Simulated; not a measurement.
TmZn

```xyz
4
Lattice="3.5181 0.0000 0.0000 -1.7591 3.0468 0.0000 0.0000 0.0000 8.8256" Properties=species:S:1:pos:R:3 pbc="T T T"
Tm    0.0000    2.0312    2.2064
Tm    1.7591    1.0156    6.6192
Zn    0.0000    0.0000    0.0000
Zn    0.0000    0.0000    4.4128
```

Space group P6₃/mmc; a structure generated by program, which may or may not match a known phase; computed without spin polarisation; no Hubbard U on the f states and no spin–orbit coupling.

Computed with an electronic-structure code, DFT PBE, scalar-relativistic, plane waves, PAW; 4f electrons in the core of a trivalent norm-conserving potential.

What will maps of the valence pseudo-density and electron localisation function show?

Answer. Tm–Zn (3.00 Å): the density is about 0.16 e/Å³ at the midpoint; the ELF is about 0.25 at the midpoint; no localised pair shows between them.

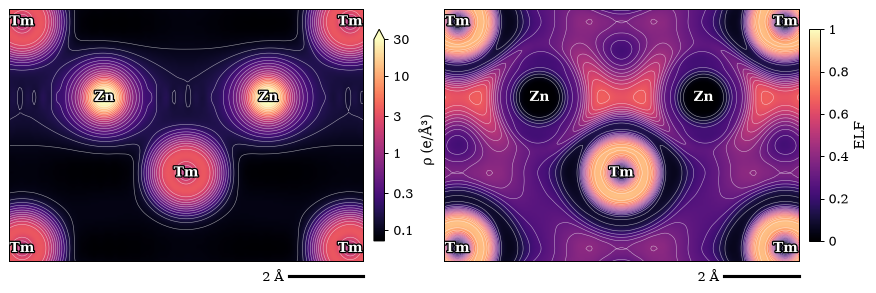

Computed valence pseudo-density and electron localisation function on the (110) plane of the conventional cell, in this order. 

Cost: the PBE cell relaxation behind this (4 atoms in its input) took 16 min of wall time on one thread of Intel Xeon at 2.5 GHz (Skylake/Cascade Lake), with a peak memory of 0.86 GiB. The host was shared, so the time is rough. The program was a development build.
